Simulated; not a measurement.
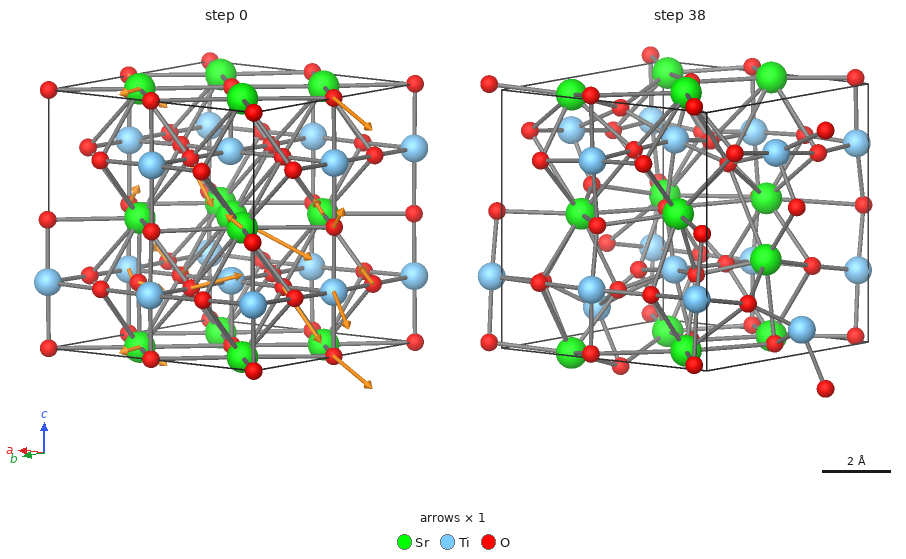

The structure of a defect cell of composition Sr9Ti8O24 before (left) and after (right) a relaxation, at one scale. The orange arrows give the displacements, at their true length.

The picture is a ball-and-stick view of the cell of the calculation (origin shifted), seen from a free direction.

Computed with DFT, PBEsol, PAW, plane waves. Set-up: plane-wave cutoff 420 eV; k-point mesh 1 × 1 × 1; mesh shifted by (0.25, 0.25, 0.25); collinear spin; atoms relaxed in a fixed cell; force threshold 0.03 eV/Å; at most 80 steps.

Question: Summarise the run.

Answer: The largest move is that of a Sr atom, 3.21 Å along [−3 0 −1]. By element the largest moves are Sr 3.21 Å, O 2.20 Å, Ti 1.49 Å. The lattice vectors keep their values. Some distances before and after: O–Sr 6.158 → 2.652 Å, Sr–Sr 2.773 → 5.823 Å, Sr–Sr 2.782 → 5.800 Å, Sr–Sr 6.125 → 3.348 Å. New near contacts form: O–Sr (3.90 → 2.23 Å), O–Sr (4.71 → 2.18 Å), O–Sr (4.75 → 3.03 Å), O–Sr (4.76 → 2.94 Å). Near contacts open: O–Sr (2.71 → 4.60 Å), O–Sr (2.71 → 4.66 Å), O–Sr (2.71 → 5.00 Å), O–Sr (2.73 → 3.97 Å). Among the angles between lasting bonds that change: O–Ti–O 178.0° → 83.4°, O–Ti–O 177.3° → 83.8°, Ti–O–Ti 179.2° → 93.8°. The energy falls by 18.035 eV per cell of the calculation in 38 geometry steps. Largest force component: 11 eV/Å at the start, 0.023 eV/Å at the end. The program noted that the starting moments weren't kept.

Limits of the set-up: the periodic images lie only 7.8 Å apart, so the values are limited by the cell's size.

Cost: the PBEsol relaxation behind this (41 atoms in its input) needed 6.7 min of wall time on 7 threads of Arm Neoverse V2. The command was `dft run in.yaml --threads 7 --pin off --max-ram 13300MiB --runs-dir r --events-out ev --progress --plain`. The host was shared, so the time is rough. The program was a development build.
